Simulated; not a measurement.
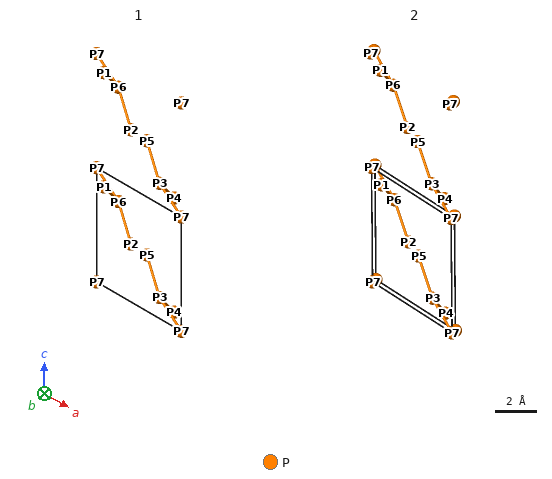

Two geometries of a crystal of P (a generated structure, set up in P-1) (coarse preliminary run), drawn at one scale. One is the start of a relaxation, the other its converged end. Style: ball-and-stick. Shown: the cell of the calculation, repeated 1 × 1 × 2 with one cell outlined, along the b axis.

All numbers below come from an electronic-structure code, DFT PBE, scalar-relativistic, plane waves, PAW. Settings: plane-wave cutoff 420 eV; k-point mesh 4 × 4 × 4; occupations gaussian; smearing width 0.1 eV; no spin polarisation; cell and atoms relaxed; force threshold 0.04 eV/Å; at most 70 steps.

Q: Which one is relaxed?

A: Structure 2 is the relaxed one. The largest moves relative to the cell, 0.092 Å, are those of P1 and P4. P4 goes roughly along [−3 −2 −3]. Cell: a 5.426 → 5.250 Å (−3.2 %), b 5.606 → 5.743 Å (+2.4 %), c 5.776 → 5.774 Å (0.0 %), α 99.4° → 97.2°, β 112.2° → 114.9°. Volume −2.2 %. Some distances before and after: P1–P5 2.312 → 2.362 Å, P3–P6 2.241 → 2.222 Å, P3–P7 2.316 → 2.322 Å, P1–P4 2.268 → 2.262 Å. Among the angles between lasting bonds that change: P3–P6–P7 98.2° → 92.9°, P1–P6–P7 94.5° → 97.2°, P2–P6–P7 158.2° → 160.4°. The space group stays P-1 (No. 2). After 6 accepted moves (8 points after the start) the energy has fallen by 6.2 meV per atom. Largest force component: 0.15 eV/Å at the start, 0.035 eV/Å at the end. Pressure: 0.32 GPa at the start and 0.02 GPa at the end. The line search rejected the trial step at point 6 of the run, counted from 0. The SCF was repeated once at an unchanged geometry on a basis and grid sized afresh for the cell, which shifted the energy by 0.1 meV per atom at most.

The PBE cell relaxation behind this (7 atoms in its input) took 81 s of wall time on one thread of Arm Neoverse V1, with a peak memory of 0.41 GiB. Launch command: `dft run input.yaml --threads 1 --pin off --max-ram 2560MiB --backend cpu --events-out ev --progress --plain --runs-dir out`. The host was shared, and the program was a development build.
